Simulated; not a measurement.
Mo (Pm-3m, No. 221): coordinates from a relaxation with DFT PBE, scalar-relativistic, plane waves, PAW; the starting structure was generated, so it need not be a known form of this composition.

```xyz
1
Lattice="2.5994 0.0000 0.0000 0.0000 2.5994 0.0000 0.0000 0.0000 2.5994" Properties=species:S:1:pos:R:3 pbc="T T T"
Mo    0.0000    0.0000    0.0000
```

What will a Z-contrast image along [210] show? The image is simulated as a sum over atoms of Z^1.7, blurred by a 0.77 Å probe (no channelling). The display is stretched by a gamma of 0.8; percentages refer to the linear signal. Shot noise and the speckle of an amorphous layer were added.

Answer. The columns repeat on a rectangular net of 1.16 × 2.60 Å (plane group p2mm). All columns are alike (Mo). The shortest distance between visible columns is 1.16 Å in projection. Along the beam the structure repeats every 5.81 Å (by the cell; the image doesn't show it).

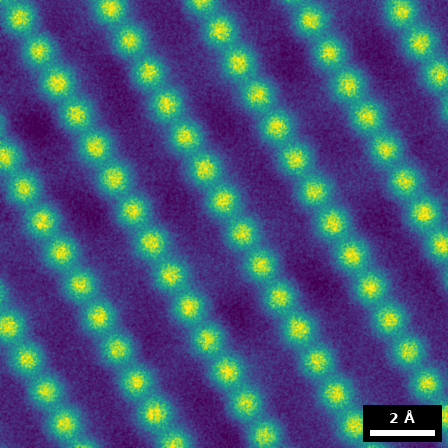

The simulated image.

The PBE cell relaxation behind this took 32 s of wall time on one thread (processor not recorded). The program was a development build.
